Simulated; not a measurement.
## Electronic structure of AlRu in real space

Input

```
crystal:
  lattice:
    - [2.4420450694, -4.5518600089, 0.0]
    - [2.4420450694, 4.5518600089, 0.0]
    - [0.0, 0.0, 2.836125652]
  atoms:
    - { symbol: Al, position: [0.28286802, 0.71713198, 0.5] }
    - { symbol: Al, position: [0.71713198, 0.28286802, 0.5] }
    - { symbol: Ru, position: [0.5, 0.5, 0.0], spin: 0.11 }
    - { symbol: Ru, position: [0.0, 0.0, 0.5], spin: 0.63 }
basis:
  ecutwfc: 420
kpoints:
  mp_grid: { grid: [12, 12, 16] }
  band_path:
    path:
      - [[0.0, 0.0, 0.0], [-0.5, 0.5, 0.0], [-0.32195642, 0.67804358, 0.0]]
      - [[0.32195642, 0.32195642, 0.0], [0.0, 0.0, 0.0], [0.0, 0.0, 0.5], [0.32195642, 0.32195642, 0.5]]
      - [[-0.32195642, 0.67804358, 0.5], [-0.5, 0.5, 0.5], [-0.5, 0.5, 0.0]]
      - [[0.0, 0.0, 0.0], [0.0, 0.5, 0.0], [0.0, 0.5, 0.5], [0.0, 0.0, 0.5], [-0.5, 0.5, 0.5]]
    npoints: 14
hamiltonian:
  xc: pbe
scf:
  occupations: { method: gaussian, width: 0.1 }
  n_extra_bands: 10
output:
  forces: true
  stress: true
  eigenvalues: true
  populations: true
  dos: { projected: true, de: 0.02, nscf_kmesh: { grid: [15, 15, 20] } }
  bader: true
  write_density: true
  write_potential: true
  elf: true
  volumetric_format: npy
magnetization:
  spin_polarized: true
checkpoint:
  read: start.run
  write: ck
  compress: false
  write_wavefunctions: false
  write_every: 100000
```

Command:

```sh
dft run input.yaml --threads 1 --pin off --max-ram 2560MiB --backend cpu --events-out ev --progress --plain --runs-dir out
```

Below, planes, directions and counts refer to the conventional cell (a = 4.88 Å, b = 9.10 Å, c = 2.84 Å, α = 90.00°, β = 90.00°, γ = 90.00°).

Space group Cmmm; a structure generated by program, which may or may not match a known phase; spin-polarised.

Method: DFT PBE, scalar-relativistic, plane waves, PAW.

In a PAW calculation such maps are meaningful between the atoms, not at the nuclei.

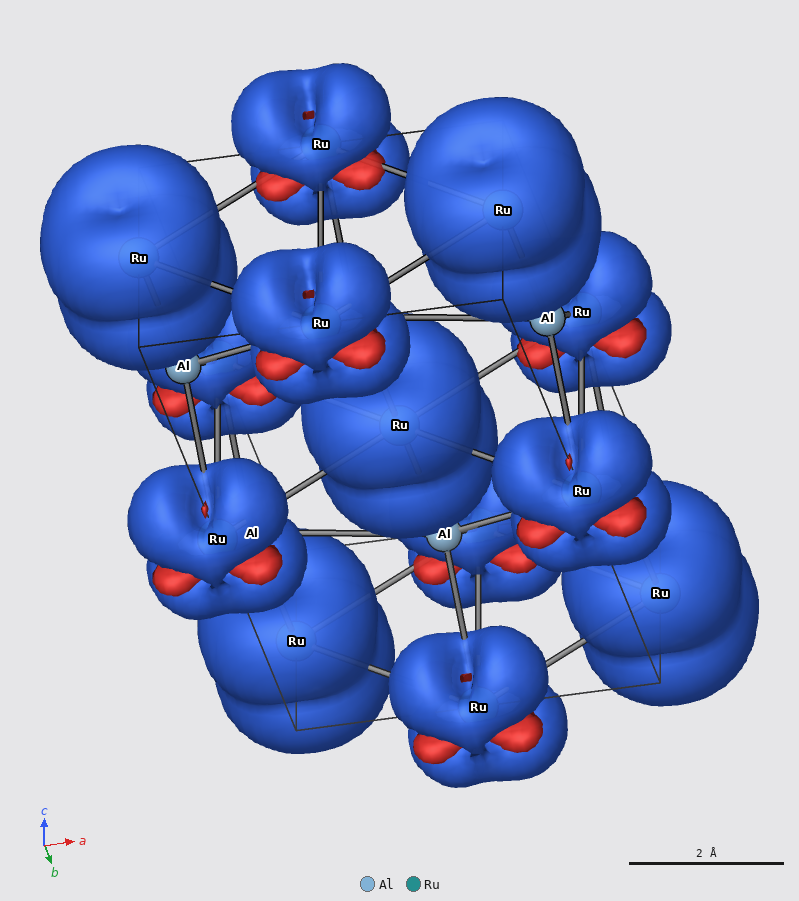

Figure 1. Isosurfaces of the spin density (up minus down) at +0.006 (blue) and −0.006 e/Å³ (red), seen at an oblique angle. Sticks mark near contacts.

Q: Describe the spin distribution.

A: The largest spin moments sit on Ru: +0.6 μB (×2) in one cell of 8 atoms: parallel main moments, as they must be, since the calculation's own cell holds one magnetic site. The cell of the calculation (4 atoms) carries 0.7 μB of net spin moment.

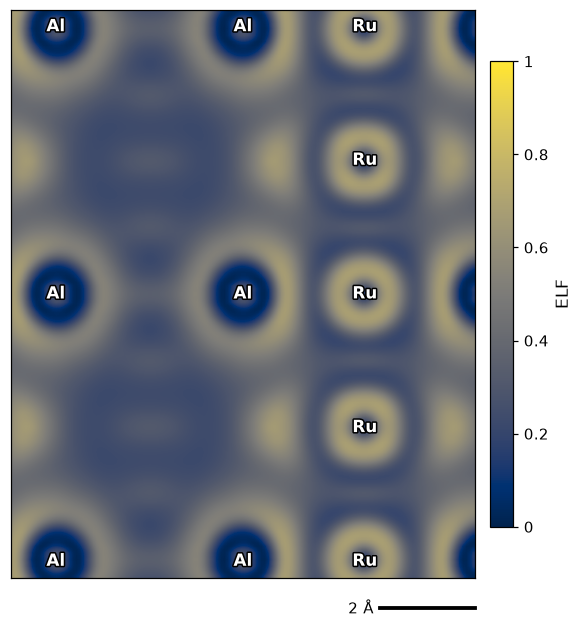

Figure 2. Electron localisation function on the (101) plane of the conventional cell.

Q: Read the bonding off the picture.

A:
- The section cuts through Al and Ru sites.
- Ru–Ru (2.82 Å): the ELF is about 0.30 at the midpoint.
- Al–Ru (2.58 Å): the ELF is about 0.40 at the midpoint.
- The features right at Ru lie inside the PAW spheres, where the map follows smoothed inner orbitals and isn't to be read closely.

Q: Does the calculation make it a metal, or give it a gap?

A: It is metallic or semimetallic at this level of theory: no gap opens.

Q: What Bader charges does the calculation give?

A: Electrons move from Al towards Ru. Bader charges: Al +1.15 and Ru −1.65 to −0.65 e.

Cost: the run behind this (4 atoms in its input, 2 SCF iterations) took 3.7 min of wall time on one thread of Intel Xeon Platinum 8259CL (Skylake/Cascade Lake), with a peak memory of 1.3 GiB. The host was shared, so the time is rough. The program was a development build.
